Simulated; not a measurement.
**Run report: GaN, geometry relaxation (part 3 of 3)**

Continued. System: GaN (P6₃/mmc, 4 atoms in the cell). Method: DFT, PBE, PAW with the program's default frozen-core files, scalar-relativistic, no spin polarisation; cutoff 420 eV, 11×11×7 k-mesh, Fermi–Dirac smearing of 0.08 eV. The structure was built on a prototype by a generator; it need not be a known phase. Its volume is 0.93 times that of the source entry. It belongs to a series of runs on one base structure; here: NiAs relaxed under pressure, PAW files.

Geometry of the input (Å; fractional positions):
```
2.9978  0.0000  0.0000
-1.4989  2.5961  0.0000
0.0000  0.0000  4.6465
Ga 0.0000  0.0000  0.0000
Ga 0.0000  0.0000  0.5000
N  0.3333  0.6667  0.2500
N  0.6667  0.3333  0.7500
```

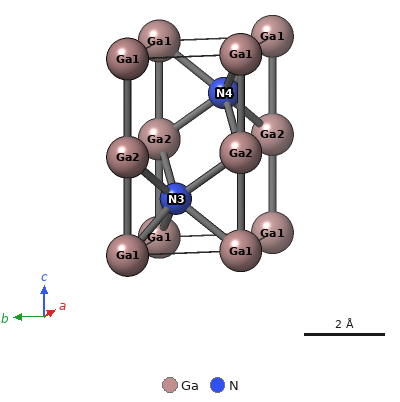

Figure 1. The geometry at step 6 of the log (ball-and-stick view of the cell of the calculation, seen at an oblique angle; atoms are numbered from 1 in the order of the input).

```
basis re-selected at this cell: Δ(F+E_penalty+E_count) = -1.768e-5 eV, ΔP = +0.000 GPa vs the last step (what re-selecting the basis moved, of the pressure what is left beyond the Pulay correction that the steps carried, after the strain that the cell walked since its last selection, with what the two solves' SCF thresholds leave and, on support functions, any second-order correction that the steps lacked; it is no measure of the basis error at this ecutwfc). This SCF's stress stands 6.03e-4 GPa from its target on what of the cell is left free (relax.cell.stress_tol is 3.00e-2 GPa) and its largest allowed force component is 2.96e-16 eV/Å (relax.f_tol is 5.00e-3 eV/Å): within both
SCF converged after 6 iterations
Free energy (F): -8333.250789 eV
Harris-Foulkes:  -8333.250789 eV  (|F-HF|=1.82e-12)
Internal energy: -8333.250788 eV  (E = F + TS)
E sigma→0 (E₀):  -8333.250789 eV
Entropy (-TS):   -0.000001 eV (-0.000 meV/atom)
Fermi energy:    14.612192 eV
--- Per-component energies (eV) ---
  E_band       = 104.569906
  E_kinetic    = 499.402832
  E_local      = -3351.160789  (includes V_loc(G=0)·N_el)
  E_nonlocal   = 954.983152
  E_hartree    = 1579.018132
  E_xc         = -258.412795
  E_vxc        = -269.855874  (∫ρ·V_xc dr)
  E_paw        = -4247.682988  (= ΣΔE_a)
  E_vpaw       = -886.835489  (= ΣTr[D̂ρ^β])
  E_aug_tail   = -0.000192  (compensation charges beyond the density's cutoff)
  E_ewald      = -3509.398142
  E_smearing   = -0.000001  (= −TS)
  E_closure    = 0.000000  (closes the sum)
  Σ components = -8333.250789   (vs F -8333.250789, Δ=0.00e0)
--- Forces (eV/Å), atoms counted from 1 ---
  atom   1  Ga    -0.00000000     0.00000000     0.00000000
  atom   2  Ga     0.00000000     0.00000000     0.00000000
  atom   3  N      0.00000000     0.00000000     0.00000000
  atom   4  N      0.00000000    -0.00000000     0.00000000
  max |Σ_I F_I| component: 1.48e-16 eV/Å
--- Stress (GPa, compression-positive) ---
       18.000009      -0.000000       0.000000
        0.000000      18.000009       0.000000
        0.000000       0.000000      18.000603
  P = ⅓ Tr σ = 18.0002 GPa (180.002 kbar)
--- Band table (eV; the first three rows and the last of 64) ---
  k-point 0: bands = ["-4.0154", "-1.0425", "-0.9830", "-0.7806", "-0.7806", "-0.5907", "-0.5907", "-0.5673", "-0.5507", "-0.5507", "-0.2844", "-0.2844", "4.8906", "12.6411", "13.1054", "13.1054", "13.5946", "13.5946", "15.7718", "18.5696", "23.3769", "24.4420"]
  k-point 1: bands = ["-3.9175", "-1.2751", "-1.0146", "-0.7648", "-0.7648", "-0.5809", "-0.5809", "-0.5585", "-0.5585", "-0.5482", "-0.3042", "-0.3042", "5.2749", "11.9722", "13.1354", "13.1354", "13.5764", "13.5764", "16.3185", "18.6204", "23.2598", "24.4670"]
  k-point 2: bands = ["-3.6287", "-1.8878", "-0.9363", "-0.7229", "-0.7229", "-0.5929", "-0.5817", "-0.5817", "-0.5508", "-0.5508", "-0.3579", "-0.3579", "6.2667", "10.6180", "13.2164", "13.2164", "13.5212", "13.5212", "17.2955", "18.7054", "23.0305", "24.4205"]
  k-point 63: bands = ["-1.9228", "-1.8568", "-0.7352", "-0.7130", "-0.6742", "-0.5714", "-0.5712", "-0.4666", "-0.4516", "-0.4414", "1.6649", "1.8263", "6.2750", "6.7383", "7.9987", "8.2601", "12.5903", "12.8277", "18.3010", "19.2769", "19.8813", "20.5991"]
--- Relaxed structure (7 steps of the walk, 7 accepted, 3 SCFs on fresh bases) ---
  F+E_penalty+E_count = -8333.25078925 eV   max|allowed force component| = 2.961e-16 eV/Å   (the final SCF, on the basis selected at the relaxed cell)
  cell:  # Å, volume = 36.9203 Å³
    - [2.923953667991765, 0.0, 0.0]
    - [-1.4619768339958825, 2.532218155969559, 0.0]
    - [0.0, 0.0, 4.986481393274132]
  atoms:
    - { symbol: Ga, position: [1.0331573685771464e-34, 1.3368615142502964e-34, 0.0] }
    - { symbol: Ga, position: [1.3019562470967064e-34, 1.5532321639555466e-34, 0.5] }
    - { symbol: N, position: [0.3333333333333333, 0.6666666666666666, 0.25] }
    - { symbol: N, position: [0.6666666666666666, 0.3333333333333333, 0.75] }
```

### File rho_z.tsv
```
# z_ang	rho[e/angstrom^3]
# format = dft-planar-average/11
# lattice	2.923953668	0.000000000	0.000000000
# lattice	-1.461976834	2.532218156	0.000000000
# lattice	0.000000000	0.000000000	4.986481393
# sites	4
# site	31	0.000000000	0.000000000	0.000000000
# site	31	0.000000000	0.000000000	2.493240697
# site	7	0.000000000	1.688145437	1.246620348
# site	7	1.461976834	0.844072719	3.739861045
0.000000	2.402950e0
0.138513	2.023618e0
0.277027	1.281121e0
0.415540	7.484038e-1
0.554053	5.426628e-1
0.692567	5.291950e-1
0.831080	6.001344e-1
0.969594	6.932424e-1
1.108107	7.624305e-1
1.246620	7.867291e-1
1.385134	7.624305e-1
1.523647	6.932424e-1
1.662160	6.001344e-1
1.800674	5.291950e-1
1.939187	5.426628e-1
2.077701	7.484038e-1
2.216214	1.281121e0
2.354727	2.023618e0
2.493241	2.402950e0
2.631754	2.023618e0
2.770267	1.281121e0
2.908781	7.484038e-1
3.047294	5.426628e-1
3.185808	5.291950e-1
3.324321	6.001344e-1
3.462834	6.932424e-1
3.601348	7.624305e-1
3.739861	7.867291e-1
3.878374	7.624305e-1
4.016888	6.932424e-1
4.155401	6.001344e-1
4.293915	5.291950e-1
4.432428	5.426628e-1
4.570941	7.484038e-1
4.709455	1.281121e0
4.847968	2.023618e0
```

### File v_z.tsv
```
# z_ang	v_es[eV]	v_tot[eV]
# format = dft-planar-average/11
# xc	pbe
# density_cutoff_ev	1680
# datasets	Ga=:simpson_from_first_knot:soft	N=:simpson_from_first_knot:soft
# lattice	2.923953668	0.000000000	0.000000000
# lattice	-1.461976834	2.532218156	0.000000000
# lattice	0.000000000	0.000000000	4.986481393
# sites	4
# site	31	0.000000000	0.000000000	0.000000000
# site	31	0.000000000	0.000000000	2.493240697
# site	7	0.000000000	1.688145437	1.246620348
# site	7	1.461976834	0.844072719	3.739861045
0.000000	5.157854e0	-7.105363e0
0.138513	5.341890e0	-6.901499e0
0.277027	5.862696e0	-6.310985e0
0.415540	6.711509e0	-5.361318e0
0.554053	7.556286e0	-4.460726e0
0.692567	7.850100e0	-4.254589e0
0.831080	7.555275e0	-4.753191e0
0.969594	6.777825e0	-5.743322e0
1.108107	5.892487e0	-6.792473e0
1.246620	5.518405e0	-7.228949e0
1.385134	5.892487e0	-6.792473e0
1.523647	6.777825e0	-5.743322e0
1.662160	7.555275e0	-4.753191e0
1.800674	7.850100e0	-4.254589e0
1.939187	7.556286e0	-4.460726e0
2.077701	6.711509e0	-5.361318e0
2.216214	5.862696e0	-6.310985e0
2.354727	5.341890e0	-6.901499e0
2.493241	5.157854e0	-7.105363e0
2.631754	5.341890e0	-6.901499e0
2.770267	5.862696e0	-6.310985e0
2.908781	6.711509e0	-5.361318e0
3.047294	7.556286e0	-4.460726e0
3.185808	7.850100e0	-4.254589e0
3.324321	7.555275e0	-4.753191e0
3.462834	6.777825e0	-5.743322e0
3.601348	5.892487e0	-6.792473e0
3.739861	5.518405e0	-7.228949e0
3.878374	5.892487e0	-6.792473e0
4.016888	6.777825e0	-5.743322e0
4.155401	7.555275e0	-4.753191e0
4.293915	7.850100e0	-4.254589e0
4.432428	7.556286e0	-4.460726e0
4.570941	6.711509e0	-5.361318e0
4.709455	5.862696e0	-6.310985e0
4.847968	5.341890e0	-6.901499e0
```

### Trajectory as extended XYZ (Å, eV, eV/Å), 10 frames, from step=1 to step=10
```
4
Lattice="2.9978 0.0000 0.0000 -1.4989 2.5961 0.0000 0.0000 0.0000 4.6465" Properties=species:S:1:pos:R:3:forces:R:3 step=1 energy=-8332.73145 pressure_GPa=28.49
Ga    0.0000    0.0000    0.0000    0.0000   0.0000   0.0000
Ga    0.0000    0.0000    2.3233    0.0000   0.0000   0.0000
N     0.0000    1.7308    1.1616    0.0000   0.0000   0.0000
N     1.4989    0.8654    3.4849    0.0000   0.0000   0.0000
4
Lattice="2.9348 0.0000 0.0000 -1.4674 2.5416 0.0000 0.0000 0.0000 4.8754" Properties=species:S:1:pos:R:3:forces:R:3 step=2 energy=-8333.14357 pressure_GPa=23.17
Ga    0.0000    0.0000    0.0000    0.0000   0.0000   0.0000
Ga    0.0000    0.0000    2.4377    0.0000   0.0000   0.0000
N     0.0000    1.6944    1.2188    0.0000   0.0000   0.0000
N     1.4674    0.8472    3.6565    0.0000   0.0000   0.0000
4
Lattice="2.9206 0.0000 0.0000 -1.4603 2.5293 0.0000 0.0000 0.0000 4.9672" Properties=species:S:1:pos:R:3:forces:R:3 step=3 energy=-8333.21566 pressure_GPa=19.58
Ga    0.0000    0.0000    0.0000    0.0000   0.0000   0.0000
Ga    0.0000    0.0000    2.4836    0.0000   0.0000   0.0000
N     0.0000    1.6862    1.2418    0.0000   0.0000   0.0000
N     1.4603    0.8431    3.7254    0.0000   0.0000   0.0000
4
Lattice="2.9268 0.0000 0.0000 -1.4634 2.5347 0.0000 0.0000 0.0000 4.9803" Properties=species:S:1:pos:R:3:forces:R:3 step=4 energy=-8333.24414 pressure_GPa=17.57
Ga    0.0000    0.0000    0.0000    0.0000   0.0000   0.0000
Ga    0.0000    0.0000    2.4901    0.0000   0.0000   0.0000
N     0.0000    1.6898    1.2451    0.0000   0.0000   0.0000
N     1.4634    0.8449    3.7352    0.0000   0.0000   0.0000
4
Lattice="2.9245 0.0000 0.0000 -1.4623 2.5327 0.0000 0.0000 0.0000 4.9803" Properties=species:S:1:pos:R:3:forces:R:3 step=5 energy=-8333.23784 pressure_GPa=18.00
Ga    0.0000    0.0000    0.0000    0.0000   0.0000   0.0000
Ga    0.0000    0.0000    2.4901    0.0000   0.0000   0.0000
N     0.0000    1.6885    1.2451    0.0000   0.0000   0.0000
N     1.4623    0.8442    3.7352    0.0000   0.0000   0.0000
4
Lattice="2.9245 0.0000 0.0000 -1.4623 2.5327 0.0000 0.0000 0.0000 4.9803" Properties=species:S:1:pos:R:3:forces:R:3 step=6 energy=-8333.24701 pressure_GPa=18.29
Ga    0.0000    0.0000    0.0000    0.0000   0.0000   0.0000
Ga    0.0000    0.0000    2.4901    0.0000   0.0000   0.0000
N     0.0000    1.6885    1.2451    0.0000   0.0000   0.0000
N     1.4623    0.8442    3.7352    0.0000   0.0000   0.0000
4
Lattice="2.9240 0.0000 0.0000 -1.4620 2.5322 0.0000 0.0000 0.0000 4.9863" Properties=species:S:1:pos:R:3:forces:R:3 step=7 energy=-8333.25042 pressure_GPa=18.01
Ga    0.0000    0.0000    0.0000    0.0000   0.0000   0.0000
Ga    0.0000    0.0000    2.4931    0.0000   0.0000   0.0000
N     0.0000    1.6881    1.2466    0.0000   0.0000   0.0000
N     1.4620    0.8441    3.7397    0.0000   0.0000   0.0000
4
Lattice="2.9240 0.0000 0.0000 -1.4620 2.5322 0.0000 0.0000 0.0000 4.9863" Properties=species:S:1:pos:R:3:forces:R:3 step=8 energy=-8333.25060 pressure_GPa=18.01
Ga    0.0000    0.0000    0.0000    0.0000   0.0000   0.0000
Ga    0.0000    0.0000    2.4931    0.0000   0.0000   0.0000
N     0.0000    1.6881    1.2466    0.0000   0.0000   0.0000
N     1.4620    0.8441    3.7397    0.0000   0.0000   0.0000
4
Lattice="2.9240 0.0000 0.0000 -1.4620 2.5322 0.0000 0.0000 0.0000 4.9865" Properties=species:S:1:pos:R:3:forces:R:3 step=9 energy=-8333.25077 pressure_GPa=18.00
Ga    0.0000    0.0000    0.0000    0.0000   0.0000   0.0000
Ga    0.0000    0.0000    2.4932    0.0000   0.0000   0.0000
N     0.0000    1.6881    1.2466    0.0000   0.0000   0.0000
N     1.4620    0.8441    3.7399    0.0000   0.0000   0.0000
4
Lattice="2.9240 0.0000 0.0000 -1.4620 2.5322 0.0000 0.0000 0.0000 4.9865" Properties=species:S:1:pos:R:3:forces:R:3 step=10 energy=-8333.25079 pressure_GPa=18.00
Ga    0.0000    0.0000    0.0000    0.0000   0.0000   0.0000
Ga    0.0000    0.0000    2.4932    0.0000   0.0000   0.0000
N     0.0000    1.6881    1.2466    0.0000   0.0000   0.0000
N     1.4620    0.8441    3.7399    0.0000   0.0000   0.0000
```

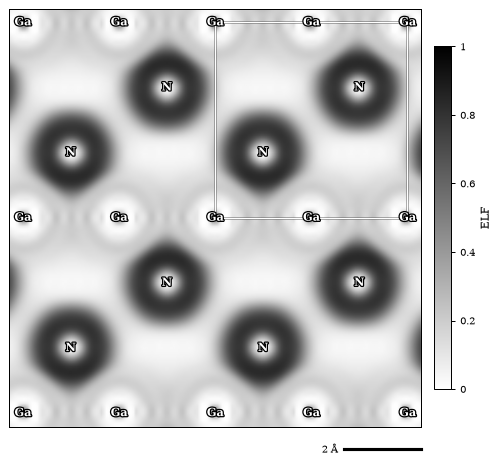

Figure 2. ELF on the (110) plane of the conventional cell. The section cuts through Ga and N sites. Ga–N (2.10 Å): the ELF is about 0.35 at the midpoint. Ga–Ga (2.49 Å): the ELF is about 0.25 at the midpoint. The plotted fields are those of the smooth pseudo-waves, so they aren't physical inside the PAW spheres.

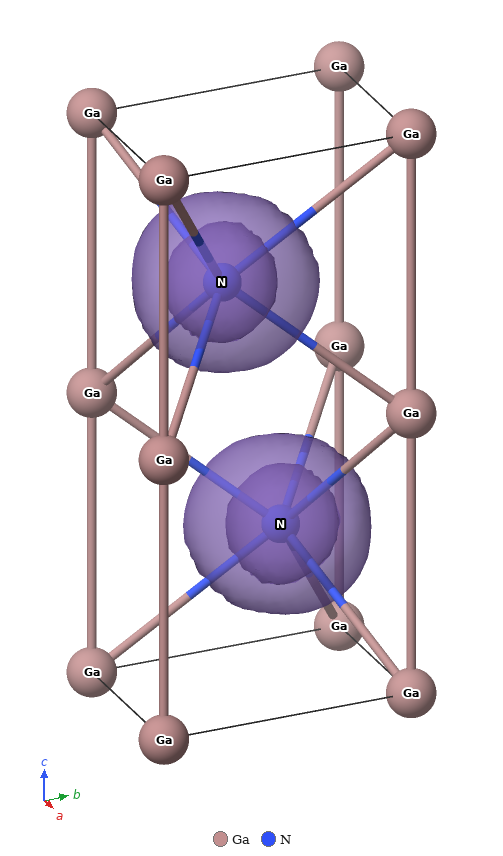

Figure 3. Isosurface of the ELF at 0.75 (purple), seen slightly off an axis. Core shells and regions of very low density are left out. Sticks mark near contacts. The outline is the cell set on symmetry axes. Values along some short contacts: Ga–N (2.10 Å): the ELF is about 0.35 at the midpoint. Ga–Ga (2.49 Å): the ELF is about 0.25 at the midpoint.

Run time: a run of the calculation behind this (4 atoms in its input) took 37 s of wall time on one thread of Arm Neoverse V1, with a peak memory of 0.34 GiB. The command was `dft run input.yaml --threads 1 --pin off --max-ram 3584MiB --backend cpu --events-out ev --progress --plain --runs-dir out`. The host was shared with other jobs. The program was a development build.
